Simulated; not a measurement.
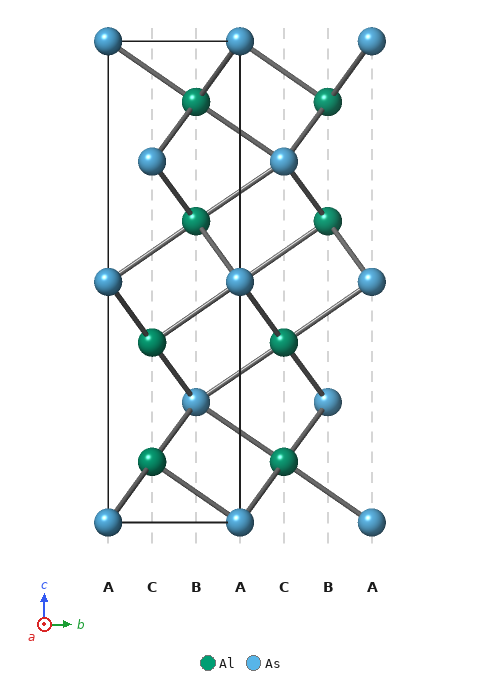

The picture looks along a close-packed row of the hexagonal mesh; c points upwards. The dashed lines mark the three columns A (0, 0), B (1/3, 2/3) and C (2/3, 1/3). The sequence starts with the first layer at or above the cell's origin.

AlAs (space group P6_3/mmc, No. 194): the geometry relaxed with the program, DFT PBE, scalar-relativistic, plane waves, PAW; the starting structure was generated, so it need not be a known form of this composition.

Question: Give the sequence of layers in one repeat, with element and column.

Answer: As(A) – Al(C) – As(B) – Al(C) – As(A) – Al(B) – As(C) – Al(B) (eight layers in 11.97 Å).

Question: How are the As layers alone stacked?

Answer: As layers alone: ABAC, a mixed type, (ch) in Jagodzinski's notation.

Question: Which positions between or in the As layers do the other atoms fill?

Answer: Al: four octahedral sites in each hexagonal cell.

The PBE cell relaxation behind this (8 atoms in its input) took 91 s of wall time on one thread of Arm Neoverse V1, with a peak memory of 0.56 GiB. The host was shared, so the time is rough. The program was a development build.
